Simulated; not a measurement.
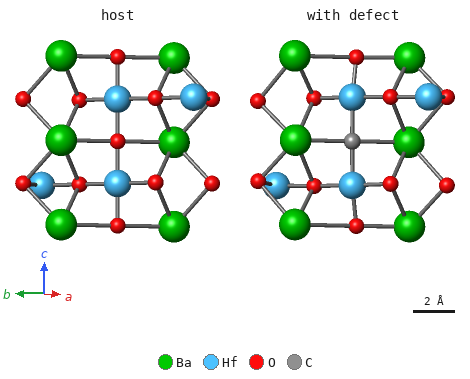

Left: perfect BaHfO3. Right: the same region with one point defect, after relaxing the atoms in a supercell of 40 sites. A ball-and-stick model of the atoms within 5.4 Å of one point, in a slice 3.4 Å thick across the line of sight, seen from a free direction.

Computed with an electronic-structure code, DFT, PBEsol, PAW, plane waves. Settings: plane-wave cutoff 420 eV; k-point mesh 1 × 1 × 1; mesh shifted by (0.25, 0.25, 0.25); no spin polarisation. Fermi-Dirac smearing of 0.01 eV. The axes drawn are those of the host's conventional cell.

What kind of defect was made?

Answer. An oxygen atom is replaced by carbon.

The charge state of the cell is 0.

What does the relaxation do around it?

Answer. In the host the O atom has 2 Hf at 2.08 Å; the C atom ends with 2 Hf at 2.17 Å. Of the host's atoms, an oxygen atom moves furthest from its site, by 0.40 Å.

Limits of the set-up: the periodic images lie only 8.3 Å apart, so the values are limited by the cell's size.

Timing: a run of the PBEsol relaxation behind this (40 atoms in its input) took 13 s on one NVIDIA GB200 GPU, with 8 threads of Arm Neoverse V2. The machine was shared, and the program was a development build.
